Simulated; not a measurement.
System: wurtzite GaN, space group P6_3mc (No. 186), 4 atoms in the cell, relaxed with r2SCAN.

```xyz
4
Lattice="3.1831 0.0000 0.0000 -1.5916 2.7567 0.0000 0.0000 0.0000 5.1836" Properties=species:S:1:pos:R:3 pbc="T T T"
Ga    0.0000    1.8378   -0.0046
Ga    1.5916    0.9189    2.5872
N     0.0000    1.8378    1.9485
N     1.5916    0.9189    4.5403
```

Method: PBE, built-in PAW set, no spin polarisation, no spin-orbit coupling, 12×12×6 k mesh, 420 eV cutoff, Fermi-Dirac smearing of 0.02 eV.

What will the band structure and density of states look like? The path is Γ–M–K–Γ–A–L–H–A|L–M|H–K.

The bands leave a gap. The gap along this path is 1.93 eV and direct: both edges lie at Γ. Two bands meet at the valence-band top at Γ: it is doubly degenerate (spin aside). The next level lies only 0.04 eV lower. The direct gaps are 4.80 eV at A, 6.32 eV at L and 1.93 eV at Γ. Within the window shown, the tallest peak of the filled states lies 1.6 eV under the valence-band top, at about 3.2 states per eV and cell.

LDA, GGA and most meta-GGA functionals understate gaps. The cell is at 6 GPa in this functional.

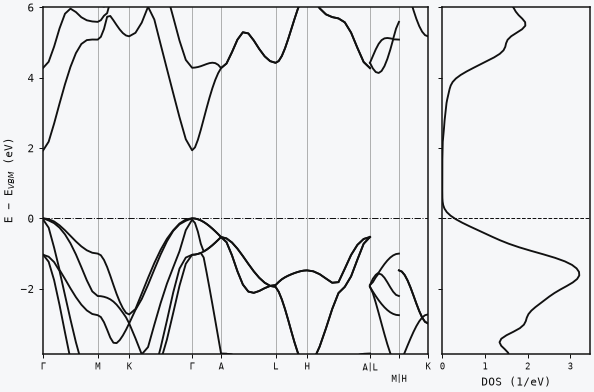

Band structure and density of states. Energies are counted from the top of the valence band. The DOS curve is built from the levels of the k mesh with Gaussians 0.55 eV wide, which also blur the band edges; ripples of that width can come from the mesh.

Cost: the PBE band structure behind this (4 atoms in its input) took 4 s of wall time on 4 threads of Arm Neoverse V1. The command was `dft run input.yaml --threads 4 --pin off --max-ram 7372MiB --backend cpu --events-out ev --progress --plain --runs-dir out`. The host was shared with other jobs. The program was a development build.
